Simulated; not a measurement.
Given this structure, the input geometry of an electronic-structure calculation (not necessarily at equilibrium); the starting structure was generated, so it need not be a known form of this composition, written in its standard cell:

```
Ni
1.0
     2.80108    0.00000    0.00000
     0.00000    2.80108    0.00000
     0.00000    0.00000    2.80108
Ni
2
Cartesian
  0.0000 0.0000 0.0000
  1.4005 1.4005 1.4005
```

> Predict the [110] zone-axis pattern (200 kV, kinematic, B = 0.5 Å²).

The spots form a rectangular net whose two shortest vectors correspond to d = 1.98 Å and 1.40 Å, 90.0° apart. They are 1 -1 0 and 0 0 2. The pattern has symmetry 2mm. The lattice centring (I) removes all reflections that break h + k + l = 2n.

Strongest reflections with d > 0.80 Å, one of each family (|F|² from tabulated Gaussian fits of the electron scattering factors, times a small damping for the curvature of the Ewald sphere):

```
   hkl  d (Å)  I (strongest = 100)
1 -1 0  1.981                  100
 0 0 2  1.401                   49
1 -1 2  1.144                   30
2 -2 0  0.990                   20
2 -2 2  0.809                   10
```

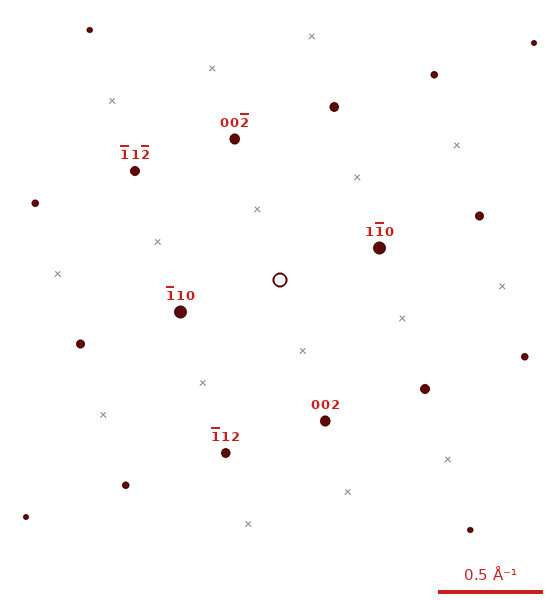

Calculated pattern, seen from the source side with [110] pointing towards the source; crosses mark the places of extinct reflections.

The PBE single point behind this took 12 s (wall time) on 2 threads (processor not recorded). The program was a development build.
